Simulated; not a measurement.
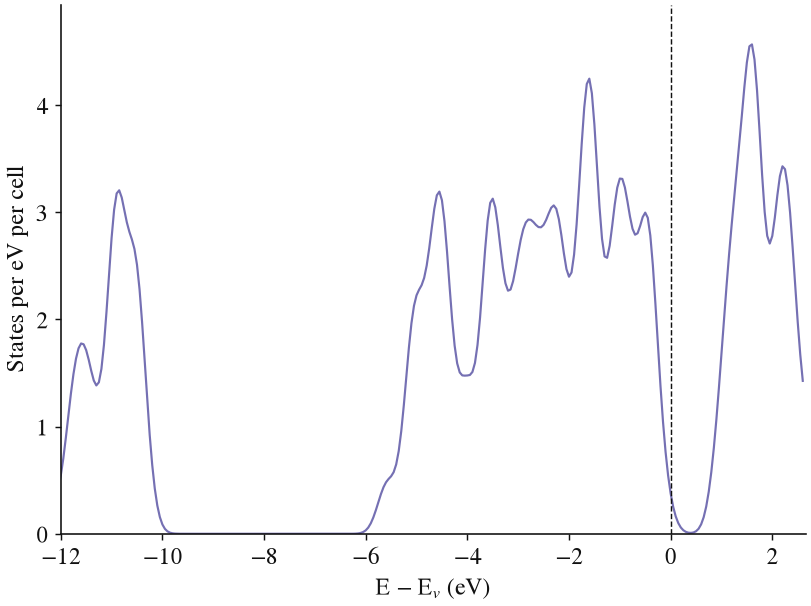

Density of states of Te$_{2}$Mo, space group R3m, 3 atoms in the cell, 3R (MoS2) bulk type. Method: DFT, PBE, plane waves, PAW, no spin polarisation, 6×6×6 k mesh. Energies are counted from the top of the valence band. The curve is built from the levels of the k mesh with Gaussians 0.4 eV wide, which also blur the band edges.

There is a gap; over the k points computed it is 0.90 eV (indirect; the smallest direct gap is 1.07 eV). The upper group of valence states starts about 5.7 eV under the valence-band top, with a gap beneath it; it holds about 14 electrons a cell. Within the window shown, the tallest peak of the filled states lies 1.6 eV under the valence-band top, at about 4.2 states per eV and cell.

Spin-orbit coupling is left out, which matters for Te.

The PBE single point behind this (3 atoms in its input) took 4.3 s of wall time on 4 threads of Arm Neoverse N1. The host was shared with other jobs. The program was a development build.
